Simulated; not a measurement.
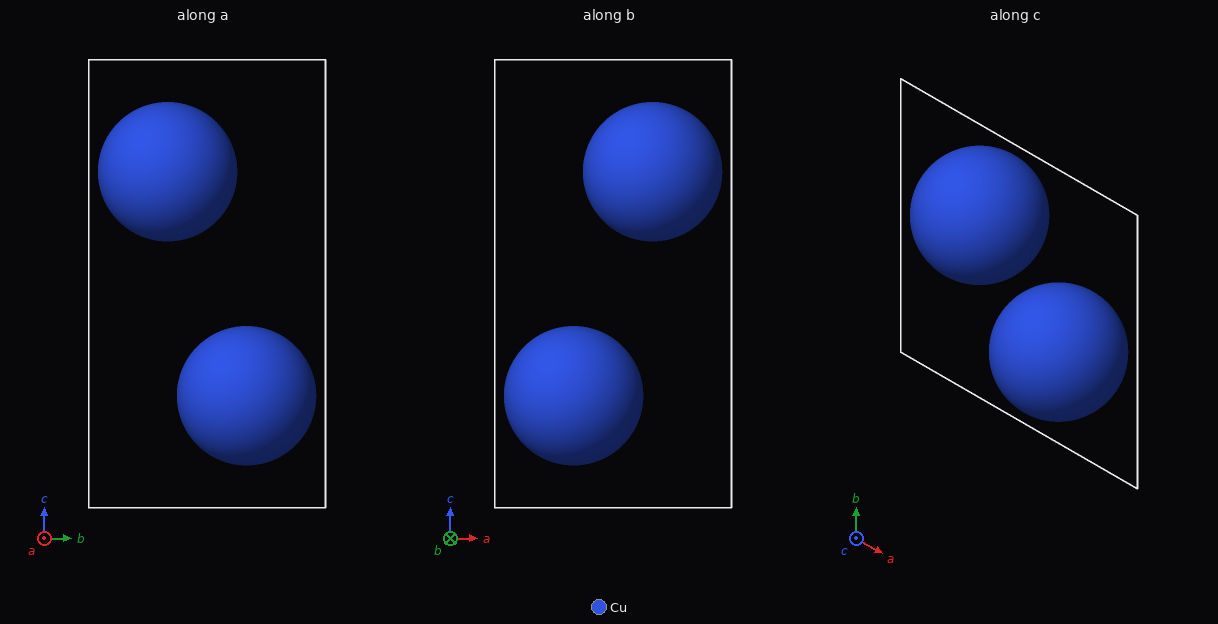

This spheres-only model is shown along the a axis, along the b axis and along the c axis. The conventional unit cell is drawn as a box.

Lattice parameters: a = 2.4861 Å, b = 2.4861 Å, c = 4.0730 Å, α = 90.000°, β = 90.000°, γ = 120.000°.

**Give the atomic positions as a CIF with its space group and independent sites.**

```cif
data_structure
_symmetry_space_group_name_H-M 'P 63/m m c'
_symmetry_Int_Tables_number 194
_cell_length_a 2.4861
_cell_length_b 2.4861
_cell_length_c 4.0730
_cell_angle_alpha 90.000
_cell_angle_beta 90.000
_cell_angle_gamma 120.000
_cell_volume 21.80
loop_
_atom_site_label
_atom_site_type_symbol
_atom_site_symmetry_multiplicity
_atom_site_Wyckoff_symbol
_atom_site_fract_x
_atom_site_fract_y
_atom_site_fract_z
_atom_site_occupancy
Cu1 Cu 2 c 0.3333 0.6667 0.2500 1
```

The cell started as a structure type filled with this element by a generator (whether the element takes this form wasn't checked). Relaxation method: DFT, LDA (PW92), plane waves (420 eV) with PAW, scalar-relativistic.

The run behind this (2 atoms in its input) needed 8.8 s (wall time) on 2 threads (processor not recorded). The program was a development build.
